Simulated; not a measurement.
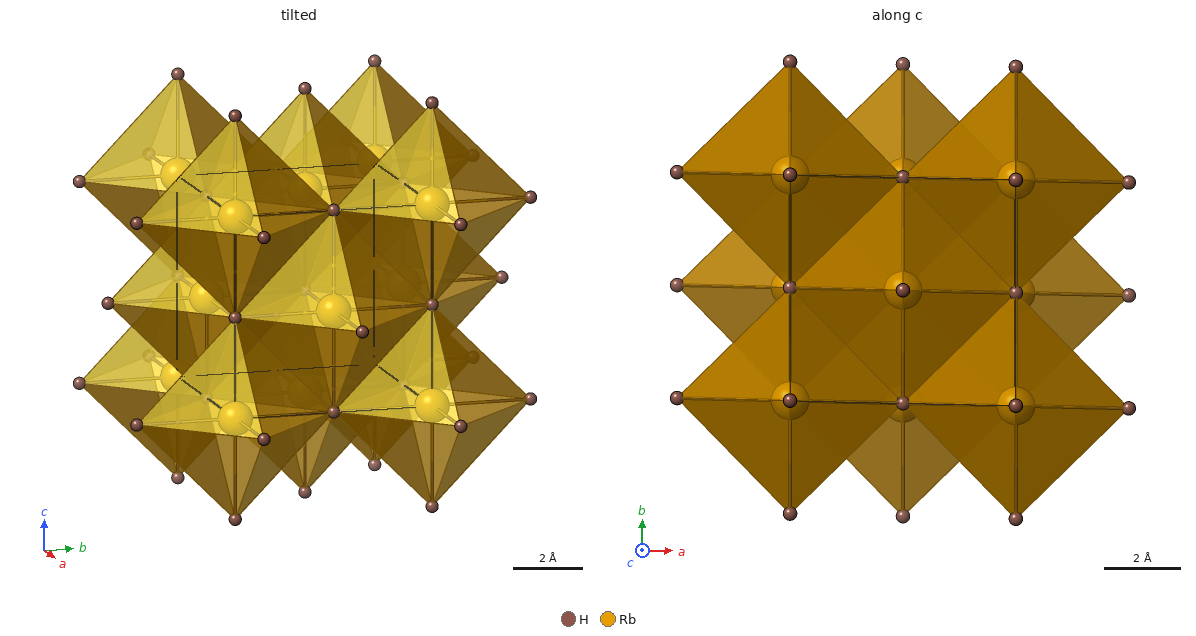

Drawn in the polyhedral manner and seen slightly off an axis and along the c axis. The edges of the drawn cell (a repeat of the simulation cell) are marked. Some atoms of the next cells are drawn as well.

RbH, a = 6.005 Å, b = 6.005 Å, c = 6.004 Å, α = 90.00°, β = 90.00°, γ = 91.31°. Strictly the space group is Immm (No. 71, within 0.01 Å). It is a distorted form of a face-centred cubic structure, space group Fm-3m (No. 225) within 0.25 Å: rock salt (NaCl type). The initial geometry was a structure type filled with these elements by a generator (whether the compound takes this form wasn't checked). The cell was then strained or its atoms displaced on purpose. The program was used for an electronic-structure calculation on it.

This one geometry was computed with an electronic-structure code (DFT, plane waves, PAW) at three levels of theory: HSE06, r2SCAN and PBE. It was relaxed with r2SCAN and then strained.

Q: How does the band gap change with the level of theory?

A: PBE: a gap of 2.87 eV, indirect; r2SCAN: a gap of 3.29 eV, indirect; HSE06: a gap of 3.87 eV, indirect.

Q: Collect the results in a table.

A:
| level | cutoff (eV) | k-mesh of the run's cell | gap (eV) | pressure (GPa) |
| --- | --- | --- | --- | --- |
| HSE06 | 420 | 6×6×6 | 3.87 | 0.1 |
| r2SCAN | 500 | 8×8×8 | 3.29 | 0.0 |
| PBE | 420 | 8×8×8 | 2.87 | 0.3 |

Gaps are taken on the k-mesh, the band path or extra points of each run.

Wall time of the runs with 2 atoms in the input: PBE single point, 1.1 s; r2SCAN single point, 3.1 s; HSE06 single point, 26 s. They ran on 4 threads (processor not recorded). Launch command: `dft run input.yaml --threads 4 --pin off --max-ram 3686MiB --backend cpu --events-out ev --progress --plain --runs-dir out`. The times give a sense of scale, and aren't a controlled comparison. The program was a development build.
